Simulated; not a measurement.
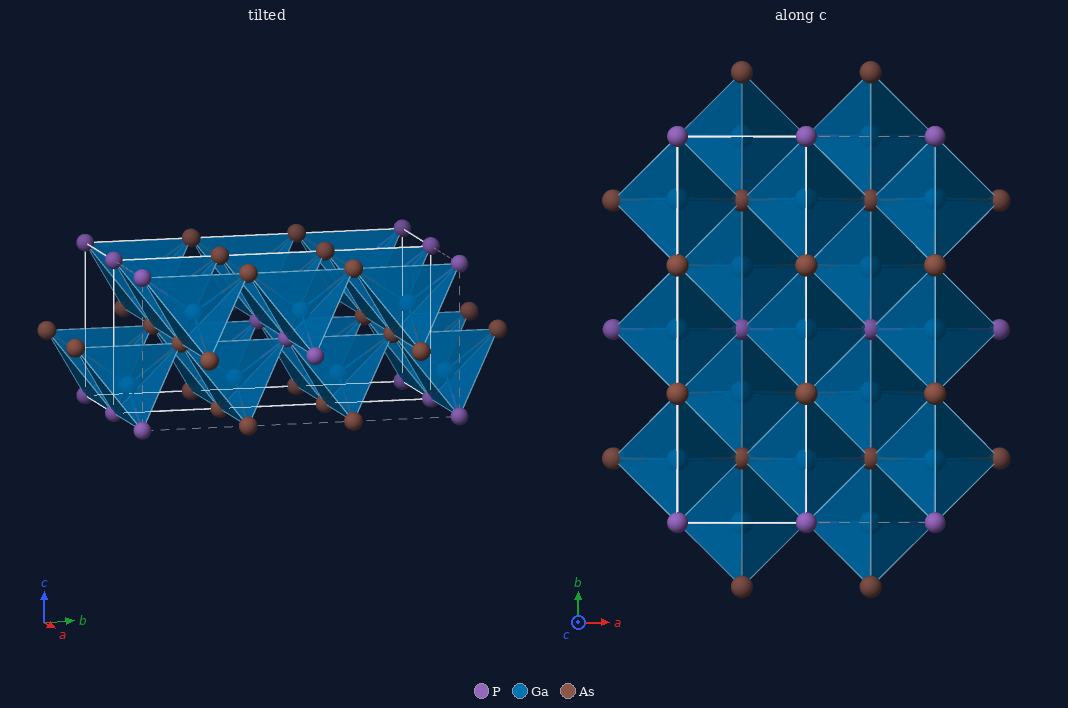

We look at a polyhedral model of the crystal slightly off an axis and along the c axis. The solid frame is a single conventional unit cell within a 2×1×1 block. Some atoms of the next cells are drawn as well.

Ga3As2P, space group Imm2 (No. 44), a = 3.96 Å, b = 11.87 Å, c = 5.59 Å, α = 90.00°, β = 90.00°, γ = 90.00°.

All computed values are from difference of finished runs, DFT, PBE with spin-orbit coupling, plane waves, PAW. Settings: a basis cut at 420 eV.

### Predict the gap.

A semiconductor at this level, with a gap of 0.80 eV.

The model was built from a structure type filled with these elements by a generator (whether the compound takes this form wasn't checked). Earlier steps of the study, as a rule a relaxation of our own, may have changed the cell and positions, so they can lie some per cent off the listed ones. It went into a calculation with the program.
